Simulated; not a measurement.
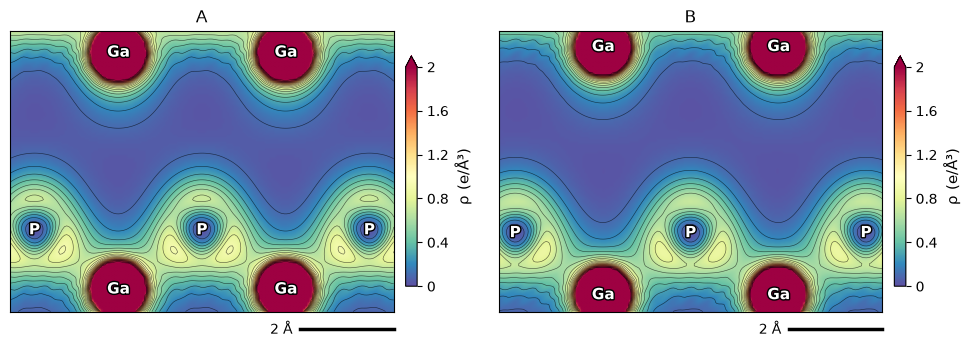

GaP. The valence electron density of two cells that differ in size, on the (11̄0) plane of each (indices in the axes of the calculation cell), at one length scale and on one colour scale: B has 18.6 Å³ an atom and A 16.2.

Theory: DFT HSE06, scalar-relativistic, plane waves, PAW.

Core electrons are frozen (PAW), and the valence fields are smoothed inside the atomic spheres.

The larger cell:

```yaml
crystal:
  lattice:
    - [0.00000, 2.65030, 2.65030]
    - [2.65030, 0.00000, 2.65030]
    - [2.65030, 2.65030, 0.00000]
  atoms:
    - { symbol: Ga, position: [0.00000, 0.00000, 0.00000] }
    - { symbol: P, position: [0.25000, 0.25000, 0.25000] }
```

The smaller cell: a = 3.577 Å, b = 3.577 Å, c = 3.577 Å, α = 60.00°, β = 60.00°, γ = 60.00°.

Question: What changes from the larger cell to the smaller?

Answer: From the larger cell to the smaller, the shortest Ga–P contact goes from 2.30 to 2.19 Å, and the density at its midpoint from 0.61 to 0.72 e/Å³; the pressure goes from 10 to 33 GPa; the Kohn–Sham gap goes from 2.1 eV to 1.7 eV.

Cost: of two timed runs behind this (HSE06 single point; inputs of 2 atoms), the shorter needed 36 s of wall time and the longer 40 s, on 2 threads of Arm Neoverse V2. Launch command: `dft run input.yaml --threads 2 --pin off --max-ram 6144MiB --backend cpu --events-out ev --progress --plain --runs-dir out`. The hosts were shared, and the program was a development build.
